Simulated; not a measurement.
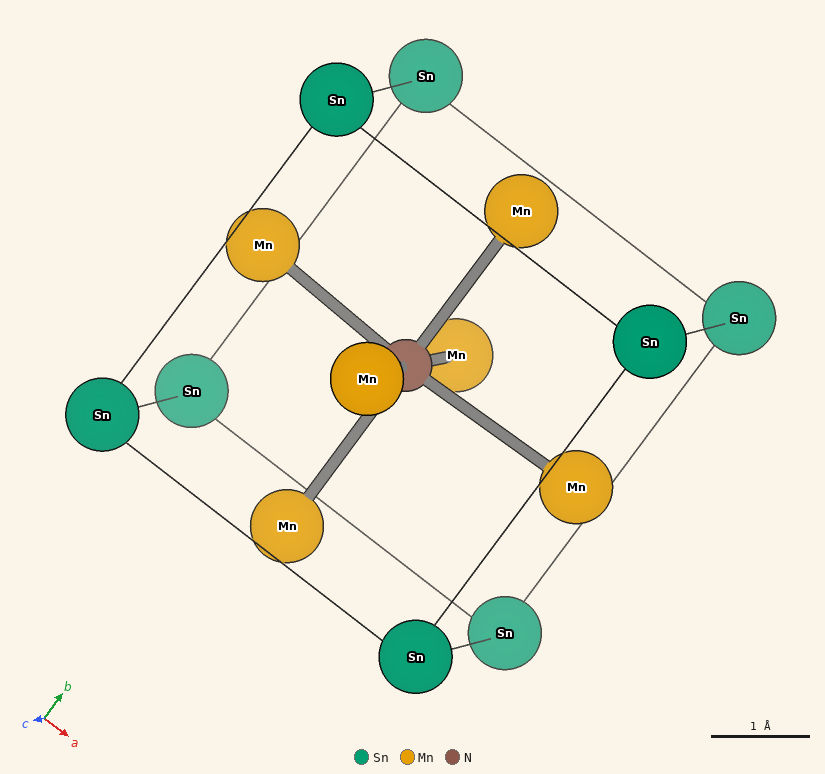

Drawn in the ball-and-stick manner and seen from a general direction. Atoms at the boundary of the simulation cell (the box) are drawn once for each face, edge or corner they touch.

```xyz
5
Lattice="4.1069 0.0120 -0.0116 0.0120 4.0960 -0.0179 -0.0116 -0.0179 4.0955" Properties=species:S:1:pos:R:3 pbc="T T T"
Sn    0.0181    0.0519    4.0430
Mn    0.0223    2.1084    2.0194
Mn    1.9638    4.0361    1.9657
Mn    2.0293    2.0736    0.0119
N     1.9548    2.0292    1.9895
```

Computational set-up: DFT, PAW plane waves, PBE+U, spin-orbit, E_cut = 420 eV, a 5×5×5 grid in reciprocal space, Fermi-Dirac smearing of 0.011 eV, U = 3.19 eV and J = 0.61 eV on Mn d, spinor wavefunctions.

> Where do the moments sit, and how are they aligned?

In the lowest state found: non-collinear with no net moment (within this cell). Site moments: 3 Mn 3.5 μB. The net spin moment of the whole cell is 0.0 μB.

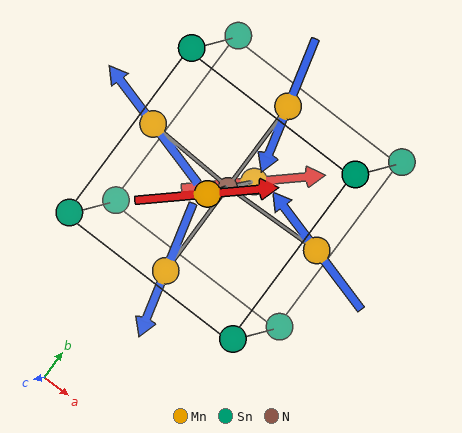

Arrows are the site magnetic moments above 0.25 μB (those induced on non-metal atoms are left out); longer means larger, in their computed directions (spin part only); red points roughly along the largest moment (counted as +), blue roughly against it and purple across it.

The geometry is that of a known structure type with the cell strained and the atoms shaken on purpose, without relaxation. A calculation with the program used it as input.

At this level of theory the cell isn't at rest (compressed, at 12 GPa and force components up to 1.4 eV/Å), so its distances can differ from those at equilibrium, the more so the softer the solid, and its magnetic state may change on relaxation.

Cost: the run behind this (5 atoms in its input) took 4 min of wall time on 2 threads (processor not recorded). The program was a development build.
